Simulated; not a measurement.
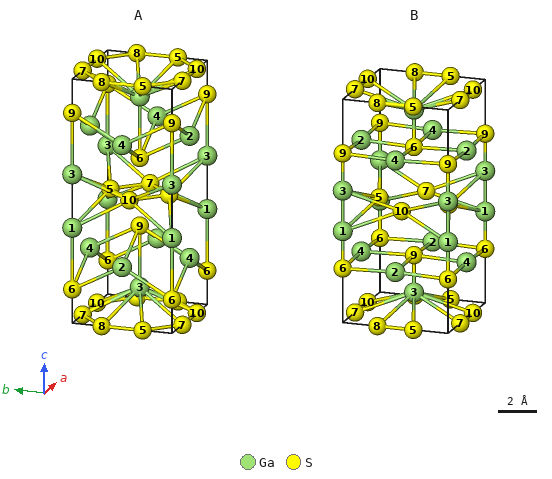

Two geometries of solid Ga$_{2}$S$_{3}$ (built on the K2Ga3-139 type type), drawn at one scale. One is the start of a relaxation, the other its converged end. The picture is a ball-and-stick view of the conventional cell (2 times the calculation's cell), seen from a free direction. Lengths and directions refer to the drawn axes.

Level of theory: DFT, PBEsol, plane waves, PAW. Settings: plane-wave cutoff 420 eV; k-point mesh 6 × 6 × 6; occupations fermi dirac; smearing width 0.03 eV; no spin polarisation; cell and atoms relaxed; force threshold 0.01 eV/Å; at most 120 steps.

Which of the two is the end point?

Structure B is the relaxed one. After 11 accepted moves (14 points after the start) the energy has fallen by 5.251 eV per cell of the calculation. The largest force component goes from 2.3 to 0.0027 eV/Å. Pressure: −0.09 GPa at the start and 0.02 GPa at the end. The line search rejected the trial steps at points 8, 10 of the run, counted from 0. At 1 point the geometry stayed and the basis and grid were re-selected for the new cell (energy shift of 1.4 meV per cell of the calculation at most each time). The largest moves relative to the cell, 1.29 Å, are those of S6 and S9. S6 goes along +c. By element the largest moves are S 1.29 Å, Ga 0.23 Å. Cell: a = b 5.665 → 5.976 Å (+5.5 %), c 13.656 → 12.494 Å (−8.5 %). Volume +1.8 %. Near-neighbour distances that change, for instance: Ga1–S6 3.441 → 2.087 Å, S5–S6 2.522 → 3.611 Å, Ga1–Ga3 2.989 → 2.269 Å, S5–S10 2.359 → 2.787 Å. New near contacts form: Ga1–Ga3 (2.99 → 2.27 Å). The space group stays I4/mmm (No. 139).

Run time: the PBEsol relaxation behind this (10 atoms in its input) needed 1.9 min of wall time on 4 threads of Arm Neoverse V1, with a peak memory of 0.88 GiB. Launch command: `dft run input.yaml --threads 4 --pin off --max-ram 4608MiB --backend cpu --events-out ev --progress --plain --runs-dir out`. The host was shared, and the program was a development build.
